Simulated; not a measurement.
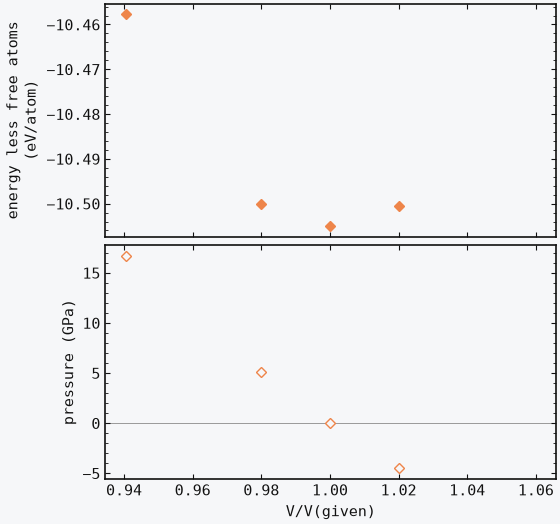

The picture above shows the energy less free atoms and pressure against V/V(given) for Mo, space group Fm-3m (No. 225).

Cell as given: a = 2.830 Å, b = 2.830 Å, c = 2.830 Å, α = 60.00°, β = 60.00°, γ = 60.00°; 1 atom.

Method: periodic Kohn-Sham DFT of a crystal at fixed atoms, scaled to the stated factor times the given cell; pressure positive in compression, energy less spherical unpolarised free atoms. Level: PBE.

```tsv
setting	value
method	all-electron LAPW
relativity	scalar
k mesh	18×18×18
occupations	Fermi–Dirac
smearing width	0.05 eV
basis error target	0.5 (meV/atom)
nucleus	Gaussian
```

V(given) is 16.03 Å³/atom.

The point at V/V(given) 1.060 is left out of the plot. What does the calculation give there?

| V/V(given) | energy less free atoms (eV/atom) | pressure (GPa) |
| --- | --- | --- |
| 1.060 | −10.4663 | −12.3 |

Time and hardware: 5 timed runs behind this took 12 to 16 s of wall time each (median 13 s), on one thread of Arm Neoverse V2. The hosts were shared, and the program was a development build.
